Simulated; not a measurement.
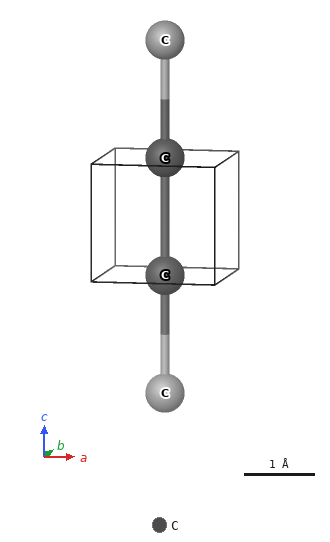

**Figure 1.** The structure as given in the input (ball-and-stick view of the cell of the calculation, seen slightly off an axis; neighbours outside the cell are drawn fainter). An atom can appear more than once, as a periodic image.

**Run report: C, single-point calculation**

System: C (P4/mmm, 1 atom in the cell).
Method: DFT, LDA, plane waves, PAW, no spin polarisation.

The structure was made by a generator, so it may or may not be a known phase.

**Input**
```yaml
crystal:
  lattice:
    - [1.8106891714, 0.0, 0.0]
    - [0.0, 1.8106891714, 0.0]
    - [0.0, 0.0, 1.7038604702]
  atoms:
    - { symbol: C, position: [0.5, 0.5, 0.0] }
kpoints:
  mp_grid: { grid: [30, 30, 32] }
hamiltonian:
  xc: lda
scf:
  occupations: { method: gaussian, width: 0.1 }
  n_extra_bands: 16
output:
  forces: true
  eigenvalues: true
  stress: true
```

Run as:
```bash
dft run input.yaml --threads 1 --pin off --max-ram 2560MiB --backend cpu --events-out ev --progress --plain --runs-dir out
```

**Log**
```
scf.n_extra_bands = 16 over 2 filled bands (N_el = 4.0): the run solves 18 bands
Engine: dft, x86_64-unknown-linux-gnu
Pseudopotentials: kind: paw
Pseudopotential: C, paw, valence charge 4, recommended cutoff 420 eV (normal), C.paw
Functional definition: SPW92
  exchange = slater_x
  correlation = pw_c
Crystal: 1 atoms, lattice volume = 5.586 Å³
Basis set: ecut = 420 eV, 105 PW (Γ)
Bands: 18, of which v1, the nominal top of the filled ones, is band 2 counted from 1 (1 counted from 0)
Symmetry: 16 space group operations
Space group: P4/mmm (ITA 123), of the structure as read, at distance tolerance 1.8e-5 Å
k-points: 2312 of 28800
Non-local potential: C, projectors of the file, l = 0: 2, l = 1: 2, l = 2: 1
PAW form: soft (Blöchl's): semilocal exchange-correlation on the pseudo side does not see the compensation charge
PAW frozen core: C, regenerated for the run's functional, and the local potential with it (the file was generated under x = pbe(κ = 0.804, μ = 0.2195149727645171), c = pbe(β = 0.06672455060314922))
PAW one-centre angular grid: C, 110 points (default); XC on 64 Gauss nodes
Initial density: superposition of atomic densities (neutral atoms: chi_scale 0, normalization atom), corrected by the library's trained network
Initial wavefunctions: pseudopotential atomic-orbital guess
Functional: x = slater, c = lda
SCF iter   1: F=—  HF=-240.353086 eV  |F-HF|=—  |Δ(HF+E_count)|=         —  Δρ=1.30e-2  dr2=3.19e-3  ethr=1.77e-3  ⟨swp⟩=5.0  Hψ=178585  notcnv=0  defer=13141
preconditioner: auto → none  [metal: Δε(μ)=0.006 eV  Ē_g=63.677 eV  σ=0.100 eV  W_gap=0.04  n_scr=0 (ndim 8)  ℏωp=31.4 eV  f_vac=0.000  D(μ)=0.23/eV (n_scr^D=0)]
SCF iter   2: F=—  HF=-240.352265 eV  |F-HF|=—  |Δ(HF+E_count)|=   8.21e-4  Δρ=5.54e-3  dr2=5.21e-4  ethr=7.98e-5  ⟨swp⟩=1.0  Hψ=60112  notcnv=0  defer=14245
SCF iter   3: F=—  HF=-240.352155 eV  |F-HF|=—  |Δ(HF+E_count)|=   1.10e-4  Δρ=5.53e-4  dr2=4.58e-6  ethr=1.30e-5  ⟨swp⟩=1.0  Hψ=20224  notcnv=0  defer=14245
SCF iter   4: F=—  HF=-240.352155 eV  |F-HF|=—  |Δ(HF+E_count)|=   1.93e-7  Δρ=3.11e-5  dr2=2.56e-8  ethr=1.14e-7  ⟨swp⟩=1.0  Hψ=20225  notcnv=0  defer=14245
iter 5 did not close the SCF: its close was put off for the readings that it lacked (scf_convergence_deferred on its scf_iter line)
SCF iter   5: F=-240.352155 eV  HF=-240.352155 eV  |F-HF|=1.79e-10  |Δ(HF+E_count)|=   7.34e-9  Δρ=3.40e-6  dr2=2.97e-10  ethr=6.40e-10  ⟨swp⟩=1.0  Hψ=20309  notcnv=0  defer=14245
SCF iter   6: F=-240.352155 eV  HF=-240.352155 eV  |F-HF|=4.55e-13  |Δ(HF+E_count)|=  1.48e-10  Δρ=1.53e-7  dr2=6.91e-13  ethr=7.43e-12  ⟨swp⟩=5.9  Hψ=191050  notcnv=0
SCF 1 converged in 6 iterations: F = -240.352155 eV  dr2 = 6.91e-13
  greatest PAW one-centre occupation: 0.645 electrons in one spin orbital (limit 2), on the C atom at site 0 (counted from 0), in its partial waves of l = 0
SCF converged after 6 iterations
Free energy (F): -240.352155 eV
Harris-Foulkes:  -240.352155 eV  (|F-HF|=4.55e-13)
Internal energy: -240.351007 eV  (E = F + TS)
E sigma→0 (E₀):  -240.351581 eV
Entropy (-TS):   -0.001148 eV (-1.148 meV/atom)
Fermi energy:    14.298840 eV
--- Per-component energies (eV) ---
  E_band       = 22.447704
  E_kinetic    = 87.434913
  E_local      = -39.244628  (includes V_loc(G=0)·N_el)
  E_nonlocal   = 27.712961
  E_hartree    = 6.018914
  E_xc         = -47.547879
  E_vxc        = -59.123298  (∫ρ·V_xc dr)
  E_paw        = -90.811057  (= ΣΔE_a)
  E_vpaw       = -6.370077  (= ΣTr[D̂ρ^β])
  E_aug_tail   = 0.000007  (compensation charges beyond the density's cutoff)
  E_ewald      = -183.977069
  E_core_change = 0.062833  (= ΣΔE_core)
  E_smearing   = -0.001148  (= −TS)
  E_closure    = -0.000000  (closes the sum)
  Σ components = -240.352155   (vs F -240.352155, Δ=0.00e0)
--- Forces (eV/Å), atoms counted from 1 ---
  atom   1  C      0.00000000     0.00000000     0.00000000
  max |Σ_I F_I| component: 1.77e-30 eV/Å
--- Stress (GPa, compression-positive) ---
      -13.507413       0.000000       0.000000
        0.000000     -13.507413       0.000000
        0.000000       0.000000     -17.051930
  P = ⅓ Tr σ = -14.6889 GPa (-146.889 kbar)
--- Band table (eV; the first three rows and the last of 2312) ---
  k-point 0: bands = ["-7.7104", "22.2606", "22.2606", "25.8176", "38.4301", "39.9525", "46.7030", "68.7680", "68.7680", "72.0630", "78.8530", "84.0097", "84.0097", "86.2885", "87.8986", "87.8986", "90.8449", "90.9646"]
  k-point 1: bands = ["-7.6694", "22.2935", "22.2935", "25.4960", "38.4777", "40.1862", "46.7956", "68.6150", "68.6150", "72.0078", "78.9151", "83.0675", "83.0675", "86.4954", "87.7492", "89.1657", "89.1657", "94.1638"]
  k-point 2: bands = ["-7.5464", "22.3855", "22.3855", "24.6076", "38.6202", "40.7829", "47.0932", "68.1141", "68.1141", "71.8562", "79.0475", "81.5715", "81.5715", "84.6988", "87.0752", "91.6259", "91.6259", "97.5252"]
  k-point 2311: bands = ["12.0901", "13.8466", "13.8466", "23.0652", "31.4835", "31.4835", "32.4223", "37.3415", "79.4569", "79.4569", "85.1740", "102.6125", "108.4981", "113.3635", "114.8535", "114.8535", "118.7547", "119.0498"]
```

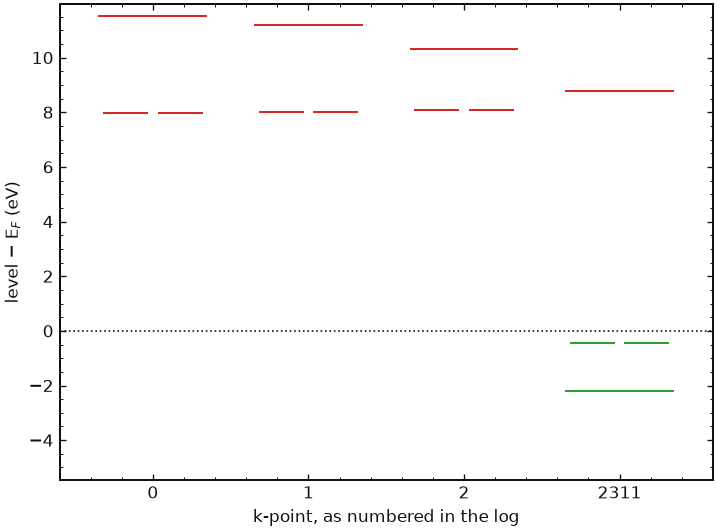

**Figure 2.** Kohn–Sham levels near the Fermi level (dotted) at the few k-points that the log prints; levels within 0.02 eV of each other stand side by side. The system is metallic on the full mesh.

**Summary**

| quantity | value |
| --- | --- |
| outcome | converged |
| space group (tolerance 0.01 Å) | P4/mmm (123) |
| electrons treated | 4 |
| free energy | −240.3522 eV |
| Fermi energy | 14.299 eV |
| gap on the k-point mesh | none (metallic) |
| pressure | −14.69 GPa |
| largest force (length of the vector) | under 0.001 eV/Å |
| hardware | 1 thread of Intel Xeon @ 2.50GHz (Skylake/Cascade Lake), 189 GiB of memory available, shared host |
| wall time | 30 s |
| peak memory | 0.54 GiB |

Settings noted for this run: scf.n_extra_bands set to 16; hamiltonian.xc set to lda (from pbe); basis.ecutwfc removed. The cell is under a tension of 14.7 GPa at this level, so it is not at its volume of zero pressure.
